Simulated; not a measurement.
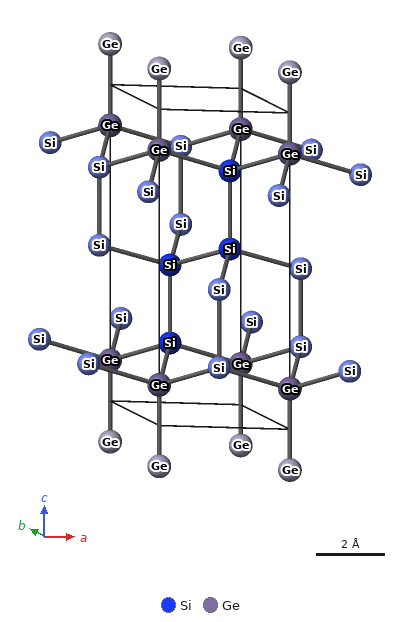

Fig. 1: The structure as given in the input (ball-and-stick view of the cell of the calculation, seen slightly off an axis; neighbours outside the cell are drawn fainter). An atom can appear more than once, as a periodic image.

**Band-structure calculation, with input and output: GeSi2**

GeSi2 (P-3m1, 6 atoms in the cell), computed with DFT, PBE, plane waves, PAW, no spin polarisation.

The structure was built on a prototype by a generator. The geometry comes from this level: r2SCAN. Figures and captions count atoms from 1; the log counts them from 0 in places.

The input
```yaml
crystal:
  lattice:
    - [3.8989921695, 0.0, 0.0]
    - [-1.9494960847, 3.3766262679, 0.0]
    - [0.0, 0.0, 9.5421657084]
  atoms:
    - { symbol: Si, position: [0.6666666667, 0.3333333333, 0.5401940173] }
    - { symbol: Si, position: [0.3333333333, 0.6666666667, 0.2131019904] }
    - { symbol: Ge, position: [0.0, 0.0, 0.8713401613] }
    - { symbol: Si, position: [0.3333333333, 0.6666666667, 0.4598059827] }
    - { symbol: Ge, position: [0.0, 0.0, 0.1286598387] }
    - { symbol: Si, position: [0.6666666667, 0.3333333333, 0.7868980096] }
kpoints:
  mp_grid: { grid: [12, 12, 4] }
  band_path:
    path:
      - [[0.0, 0.0, 0.0], [0.5, -1.777296535068e-17, 4.182793799923e-18], [0.3333333333333, 0.3333333333333, 1.673117519969e-18], [0.0, 0.0, 0.0], [3.958930366038e-35, 1.36914086665e-35, 0.5], [0.5, -1.808720621837e-17, 0.5], [0.3333333333333, 0.3333333333333, 0.5], [3.958930366038e-35, 1.36914086665e-35, 0.5]]
      - [[0.5, -1.808720621837e-17, 0.5], [0.5, -1.777296535068e-17, 4.182793799923e-18]]
      - [[0.3333333333333, 0.3333333333333, 0.5], [0.3333333333333, 0.3333333333333, 1.673117519969e-18]]
    npoints: 10
hamiltonian:
  xc: pbe
scf:
  occupations: { method: fermi_dirac, width: 0.02 }
  n_extra_bands: 5
output:
  forces: true
  stress: true
  eigenvalues: true
  write_density: true
  write_potential: true
  elf: true
  volumetric_format: npy
```

Machine: 4 threads of Arm Neoverse V2, 24 GiB of memory available, shared host.

Launch command:
```bash
dft run input.yaml --threads 4 --pin off --max-ram 6451MiB --backend cpu --events-out ev --progress --plain --runs-dir out
```

Log
```
scf.n_extra_bands = 5 over 22 filled bands (N_el = 44.0): the run solves 27 bands
Engine: dft, aarch64-unknown-linux-gnu
Pseudopotentials: kind: paw
Pseudopotential: Si, paw, valence charge 4, recommended cutoff 420 eV (normal), Si.paw
Pseudopotential: Ge, paw, valence charge 14, recommended cutoff 420 eV (normal), Ge.paw
Functional definition: PBE
  parameter kappa = 0.804
  parameter beta = 0.06672455060314922
  exchange = pbe_x(kappa = kappa, mu = beta*pi^2/3)
  correlation = pbe_c(beta = beta)
Crystal: 6 atoms, lattice volume = 125.627 Å³
Basis set: ecut = 420 eV, 2515 PW (Γ), exchange–correlation on 54×54×128 points (8 copies of the dense FFT grid, shifted against one another)
Bands: 27, of which v1, the nominal top of the filled ones, is band 22 counted from 1 (21 counted from 0)
Symmetry: 12 space group operations
Space group: P-3m1 (ITA 164), of the structure as read, at distance tolerance 5.0e-5 Å
k-points: 69 of 576
Non-local potential: Si, projectors of the file, l = 0: 2, l = 1: 2, l = 2: 2
Non-local potential: Ge, projectors of the file, l = 0: 2, l = 1: 2, l = 2: 3, l = 3: 1
PAW form: soft (Blöchl's): semilocal exchange-correlation on the pseudo side does not see the compensation charge
PAW one-centre angular grid: Si, 110 points (default); XC on 64 Gauss nodes
PAW one-centre angular grid: Ge, 590 points (default); XC on 64 Gauss nodes
Initial density: superposition of atomic densities (neutral atoms: chi_scale 0, normalization atom), corrected by the library's trained network
Initial wavefunctions: pseudopotential atomic-orbital guess
Functional: x = pbe(κ = 0.804, μ = 0.2195149727645171), c = pbe(β = 0.06672455060314922)
SCF iter   1: F=—  HF=-11133.094954 eV  |F-HF|=—  |Δ(HF+E_count)|=         —  Δρ=1.24e-3  dr2=2.34e-3  ethr=1.77e-3  ⟨swp⟩=6.9  Hψ=9049  notcnv=0
preconditioner: auto → Resta (q_TF=auto, 2.291 Å⁻¹)  ε∞=5.4  [insulator: Δε(μ)=0.575 eV  Ē_g=7.780 eV  σ=0.020 eV  W_gap=1.00  n_scr=36 (ndim 8)  ℏωp=16.2 eV  f_vac=0.000  D(μ)=0.00/eV (n_scr^D=0)  ε∞_Penn≈5.4]
SCF iter   2: F=—  HF=-11133.094101 eV  |F-HF|=—  |Δ(HF+E_count)|=   8.53e-4  Δρ=8.09e-4  dr2=7.81e-4  ethr=5.31e-6  ⟨swp⟩=2.0  Hψ=4021  notcnv=0  defer=17
SCF iter   3: F=—  HF=-11133.094117 eV  |F-HF|=—  |Δ(HF+E_count)|=   1.55e-5  Δρ=3.04e-4  dr2=1.13e-4  ethr=1.77e-6  ⟨swp⟩=2.0  Hψ=3320  notcnv=0  defer=20
SCF iter   4: F=—  HF=-11133.094106 eV  |F-HF|=—  |Δ(HF+E_count)|=   1.11e-5  Δρ=1.17e-4  dr2=2.50e-5  ethr=2.57e-7  ⟨swp⟩=2.0  Hψ=2492  notcnv=0  defer=20
SCF iter   5: F=—  HF=-11133.094002 eV  |F-HF|=—  |Δ(HF+E_count)|=   1.04e-4  Δρ=2.64e-5  dr2=1.25e-6  ethr=5.69e-8  ⟨swp⟩=2.0  Hψ=3320  notcnv=0  defer=20
SCF iter   6: F=—  HF=-11133.094003 eV  |F-HF|=—  |Δ(HF+E_count)|=   1.27e-6  Δρ=7.12e-6  dr2=1.00e-7  ethr=2.85e-9  ⟨swp⟩=2.0  Hψ=3320  notcnv=0  defer=20
SCF iter   7: F=-11133.094003 eV  HF=-11133.094003 eV  |F-HF|=2.76e-9  |Δ(HF+E_count)|=   1.69e-7  Δρ=1.60e-6  dr2=2.30e-9  ethr=2.27e-10  ⟨swp⟩=12.3  Hψ=12577  notcnv=0
SCF 1 converged in 7 iterations: F = -11133.094003 eV  dr2 = 2.30e-9
  greatest PAW one-centre occupation: 0.998 electrons in one spin orbital (limit 2), on the Ge atom at site 4 (counted from 0), in its partial waves of l = 2
NSCF: frozen V_eff on 93 k-points
SCF converged after 7 iterations
Free energy (F): -11133.094003 eV
Harris-Foulkes:  -11133.094003 eV  (|F-HF|=2.76e-9)
Internal energy: -11133.094003 eV  (E = F + TS)
E sigma→0 (E₀):  -11133.094003 eV
Fermi energy:    7.344861 eV
--- Per-component energies (eV) ---
  E_band       = -301.285266
  E_kinetic    = 384.319906
  E_local      = -6457.098989  (includes V_loc(G=0)·N_el)
  E_nonlocal   = 941.771007
  E_hartree    = 2891.764173
  E_xc         = -371.928187
  E_vxc        = -316.288376  (∫ρ·V_xc dr)
  E_paw        = -6091.708257  (= ΣΔE_a)
  E_vpaw       = -637.520522  (= ΣTr[D̂ρ^β])
  E_aug_tail   = 0.000570  (compensation charges beyond the density's cutoff)
  E_ewald      = -2430.214227
  E_smearing   = -0.000000  (= −TS)
  E_closure    = -0.000000  (closes the sum)
  Σ components = -11133.094003   (vs F -11133.094003, Δ=0.00e0)
--- Forces (eV/Å), atoms counted from 1 ---
  atom   1  Si    -0.00000000     0.00000000    -0.01293277
  atom   2  Si    -0.00000000     0.00000000     0.08406294
  atom   3  Ge    -0.00000000     0.00000000    -0.04508999
  atom   4  Si     0.00000000    -0.00000000     0.01293277
  atom   5  Ge     0.00000000    -0.00000000     0.04508999
  atom   6  Si     0.00000000    -0.00000000    -0.08406294
  max |Σ_I F_I| component: 2.78e-17 eV/Å
--- Stress (GPa, compression-positive) ---
        1.981641      -0.000000      -0.000000
        0.000000       1.981641       0.000000
       -0.000000       0.000000       1.943911
  P = ⅓ Tr σ = 1.9691 GPa (19.691 kbar)
--- Band table (eV; the first three rows and the last of 69) ---
  k-point 0: bands = ["-17.3486", "-17.2593", "-17.2593", "-17.2222", "-17.2222", "-17.2057", "-17.2057", "-17.1668", "-17.1668", "-17.1243", "-5.2148", "-3.9406", "-3.7297", "1.3824", "1.6206", "5.8549", "5.8549", "6.0844", "6.0844", "7.0223", "7.0644", "7.0644", "8.3114", "8.3847", "9.2274", "9.5462", "9.5462"]
  k-point 1: bands = ["-17.3486", "-17.2593", "-17.2593", "-17.2222", "-17.2222", "-17.2057", "-17.2057", "-17.1668", "-17.1668", "-17.1243", "-5.1356", "-4.3889", "-3.2402", "0.3938", "2.8990", "5.7799", "5.7799", "6.0599", "6.2526", "6.2526", "6.9155", "6.9155", "8.1610", "8.6358", "9.2855", "9.7449", "9.7449"]
  k-point 2: bands = ["-17.3486", "-17.2593", "-17.2593", "-17.2222", "-17.2222", "-17.2057", "-17.2057", "-17.1668", "-17.1668", "-17.1243", "-4.9876", "-4.6957", "-2.9369", "-0.0843", "4.2531", "4.6841", "5.7355", "5.7355", "6.4924", "6.4924", "6.6694", "6.6694", "8.1046", "8.9590", "8.9916", "10.0154", "10.0154"]
  k-point 68: bands = ["-17.3431", "-17.2626", "-17.2626", "-17.2183", "-17.2183", "-17.2010", "-17.2010", "-17.1685", "-17.1685", "-17.1165", "-2.4849", "-1.7647", "-1.7647", "-0.6853", "0.1439", "0.1439", "2.8857", "3.0468", "3.0468", "4.2257", "4.2257", "4.3160", "10.1474", "10.3365", "10.3365", "10.3830", "10.8554"]
```

File rho_z.tsv
```
# z_ang	rho[e/angstrom^3]
# format = dft-planar-average/11
# lattice	3.898992169	-0.000000000	0.000000000
# lattice	-1.949496085	3.376626268	0.000000000
# lattice	0.000000000	0.000000000	9.542165708
# sites	6
# site	14	1.949496085	1.125542089	5.154620828
# site	14	0.000000000	2.251084179	2.033454505
# site	32	0.000000000	0.000000000	8.314472208
# site	14	0.000000000	2.251084179	4.387544881
# site	32	0.000000000	0.000000000	1.227693501
# site	14	1.949496085	1.125542089	7.508711203
0.000000	1.070110e-1
0.149096	1.114616e-1
0.298193	1.251755e-1
0.447289	1.529304e-1
0.596385	2.091045e-1
0.745482	3.354180e-1
0.894578	6.269726e-1
1.043674	1.120615e0
1.192771	1.511062e0
1.341867	1.390899e0
1.490963	9.318616e-1
1.640060	5.669817e-1
1.789156	3.893008e-1
1.938252	3.034310e-1
2.087349	2.489876e-1
2.236445	2.103817e-1
2.385541	1.825817e-1
2.534638	1.636227e-1
2.683734	1.488977e-1
2.832830	1.363112e-1
2.981927	1.260881e-1
3.131023	1.205527e-1
3.280119	1.204473e-1
3.429216	1.262189e-1
3.578312	1.365052e-1
3.727408	1.497746e-1
3.876505	1.647026e-1
4.025601	1.834337e-1
4.174697	2.083391e-1
4.323794	2.391446e-1
4.472890	2.698703e-1
4.621987	2.927231e-1
4.771083	3.009952e-1
4.920179	2.927231e-1
5.069276	2.698703e-1
5.218372	2.391446e-1
5.367468	2.083391e-1
5.516565	1.834337e-1
5.665661	1.647026e-1
5.814757	1.497746e-1
5.963854	1.365052e-1
6.112950	1.262189e-1
6.262046	1.204473e-1
6.411143	1.205527e-1
6.560239	1.260881e-1
6.709335	1.363112e-1
6.858432	1.488977e-1
7.007528	1.636227e-1
7.156624	1.825817e-1
7.305721	2.103817e-1
7.454817	2.489876e-1
7.603913	3.034310e-1
7.753010	3.893008e-1
7.902106	5.669817e-1
8.051202	9.318616e-1
8.200299	1.390899e0
8.349395	1.511062e0
8.498491	1.120615e0
8.647588	6.269726e-1
8.796684	3.354180e-1
8.945780	2.091045e-1
9.094877	1.529304e-1
9.243973	1.251755e-1
9.393069	1.114616e-1
```

File v_z.tsv
```
# z_ang	v_es[eV]	v_tot[eV]
# format = dft-planar-average/11
# xc	pbe
# density_cutoff_ev	1680
# datasets	Si=:simpson_from_first_knot:soft	Ge=:simpson_from_first_knot:soft
# lattice	3.898992169	-0.000000000	0.000000000
# lattice	-1.949496085	3.376626268	0.000000000
# lattice	0.000000000	0.000000000	9.542165708
# sites	6
# site	14	1.949496085	1.125542089	5.154620828
# site	14	0.000000000	2.251084179	2.033454505
# site	32	0.000000000	0.000000000	8.314472208
# site	14	0.000000000	2.251084179	4.387544881
# site	32	0.000000000	0.000000000	1.227693501
# site	14	1.949496085	1.125542089	7.508711203
0.000000	9.087267e0	2.100062e0
0.149096	8.870799e0	1.802352e0
0.298193	8.156586e0	8.304954e-1
0.447289	6.838820e0	-9.349742e-1
0.596385	5.180357e0	-3.229478e0
0.745482	3.519297e0	-5.692389e0
0.894578	1.969475e0	-8.062469e0
1.043674	5.747964e-1	-1.014118e1
1.192771	-6.239473e-1	-1.183603e1
1.341867	-1.790702e0	-1.328312e1
1.490963	-2.894156e0	-1.455227e1
1.640060	-3.641272e0	-1.536178e1
1.789156	-3.817444e0	-1.539053e1
1.938252	-3.268387e0	-1.452406e1
2.087349	-2.061278e0	-1.285472e1
2.236445	-4.882952e-1	-1.065093e1
2.385541	1.376459e0	-8.057914e0
2.534638	3.508046e0	-5.176069e0
2.683734	5.639665e0	-2.482474e0
2.832830	7.344839e0	-3.881588e-1
2.981927	8.372914e0	9.319246e-1
3.131023	8.869071e0	1.581863e0
3.280119	8.884260e0	1.594336e0
3.429216	8.419658e0	9.711916e-1
3.578312	7.427447e0	-3.225888e-1
3.727408	5.758799e0	-2.390407e0
3.876505	3.624396e0	-5.083285e0
4.025601	1.461090e0	-7.996550e0
4.174697	-4.496018e-1	-1.062275e1
4.323794	-1.974754e0	-1.270928e1
4.472890	-3.241665e0	-1.432146e1
4.621987	-4.182404e0	-1.549382e1
4.771083	-4.527365e0	-1.594818e1
4.920179	-4.182404e0	-1.549382e1
5.069276	-3.241665e0	-1.432146e1
5.218372	-1.974754e0	-1.270928e1
5.367468	-4.496018e-1	-1.062275e1
5.516565	1.461090e0	-7.996550e0
5.665661	3.624396e0	-5.083285e0
5.814757	5.758799e0	-2.390407e0
5.963854	7.427447e0	-3.225888e-1
6.112950	8.419658e0	9.711916e-1
6.262046	8.884260e0	1.594336e0
6.411143	8.869071e0	1.581863e0
6.560239	8.372914e0	9.319246e-1
6.709335	7.344839e0	-3.881588e-1
6.858432	5.639665e0	-2.482474e0
7.007528	3.508046e0	-5.176069e0
7.156624	1.376459e0	-8.057914e0
7.305721	-4.882952e-1	-1.065093e1
7.454817	-2.061278e0	-1.285472e1
7.603913	-3.268387e0	-1.452406e1
7.753010	-3.817444e0	-1.539053e1
7.902106	-3.641272e0	-1.536178e1
8.051202	-2.894156e0	-1.455227e1
8.200299	-1.790702e0	-1.328312e1
8.349395	-6.239473e-1	-1.183603e1
8.498491	5.747964e-1	-1.014118e1
8.647588	1.969475e0	-8.062469e0
8.796684	3.519297e0	-5.692389e0
8.945780	5.180357e0	-3.229478e0
9.094877	6.838820e0	-9.349742e-1
9.243973	8.156586e0	8.304954e-1
9.393069	8.870799e0	1.802352e0
```

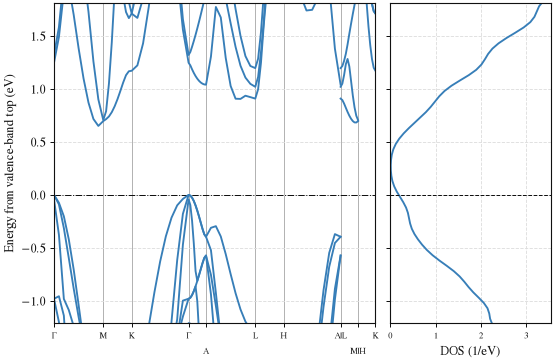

Fig. 2: Band structure along Γ–M–K–Γ–A–L–H–A|L–M|H–K and density of states (the curve is built from the levels of the k mesh with Gaussians 0.3 eV wide, which also blur the band edges), with energies from the valence-band top. There is a gap of 0.65 eV on this path, indirect, from Γ to between Γ and M.

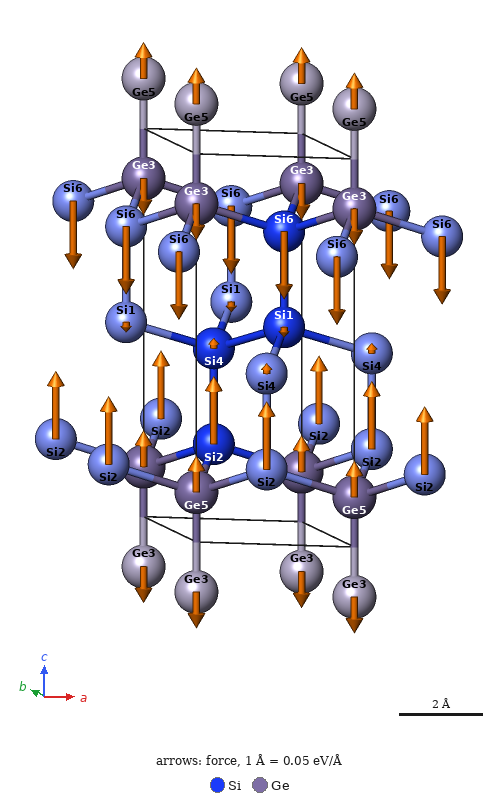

Fig. 3: Forces on the atoms as orange arrows (ball-and-stick view of the cell of the calculation, seen slightly off an axis; neighbours outside the cell are drawn fainter; atoms are numbered from 1 in the order of the input). The largest act on Si2, Si6 (0.08 eV/Å); Ge3, Ge5 (0.05 eV/Å). The geometry is not a stationary point of this energy.

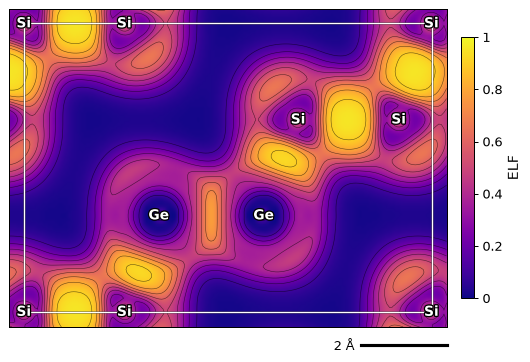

Fig. 4: Electron localisation function on the (110) plane of the conventional cell. Atoms in the plane: Si and Ge. Ge–Ge (2.46 Å): the ELF peaks at about 0.80 between the atoms, as expected for localised, shared-pair bonding. The plotted fields are those of the smooth pseudo-waves, so they aren't physical inside the PAW spheres.

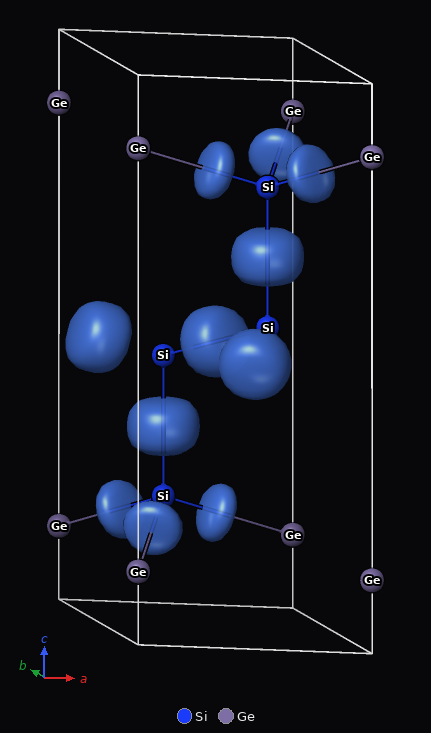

Fig. 5: Isosurface of the electron localisation function at 0.85 (blue), seen slightly off an axis. Only the valence region is drawn (cores and ρ < 0.01 e/Å³ removed). Sticks mark near contacts. The outline is the cell set on symmetry axes. Profiles from the grid: Si–Si (2.35 Å): the ELF peaks at about 0.95 between the atoms (localised, shared-pair bonding).

Results in brief

```tsv
quantity	value
outcome	converged
space group (tolerance 0.01 Å)	P-3m1 (164)
electrons treated	44
free energy	−11133.0940 eV
Fermi energy	7.345 eV
band gap	0.58 eV
pressure	1.97 GPa
largest force (length of the vector)	0.084 eV/Å
wall time	5.5 s (CPU time 21 s)
peak memory	0.55 GiB
```
